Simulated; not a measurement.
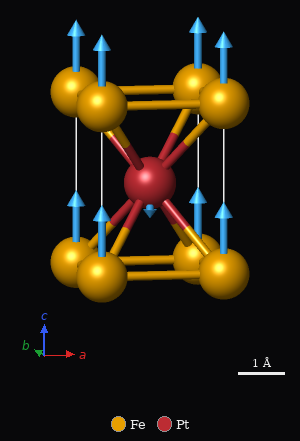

Phonons of solid FePt (a generated structure), space group P4/mmm (No. 123), at the zone centre. The optical levels lie at 157 (×2), 226 cm⁻¹. One mode is drawn. Displacements are drawn as blue arrows; their common scale and sign are arbitrary. A ball-and-stick model of the cell of the calculation, seen slightly off an axis.

The calculation used DFT PBE, scalar-relativistic, plane waves, PAW. (plane-wave cutoff 420 eV; k-point mesh 20 × 20 × 14; occupations gaussian; smearing width 0.2 eV; collinear spin)

The frequencies depend somewhat on the k-mesh and the smearing.

To which level does it belong?

The level at 226 cm⁻¹. This is the A₂u mode, the highest optical level, infrared-active by symmetry. The Fe sublattice moves against the Pt sublattice, along c; the kinetic energy is shared as Fe 78 %, Pt 22 %. In this calculation the crystal has no gap, so free carriers would screen its infrared response.

The PBE phonon run behind this took 10 min on one thread of Intel Xeon Platinum 8488C (Sapphire Rapids), with a peak memory of 2 GiB. The host was shared with other jobs. The program was a development build.
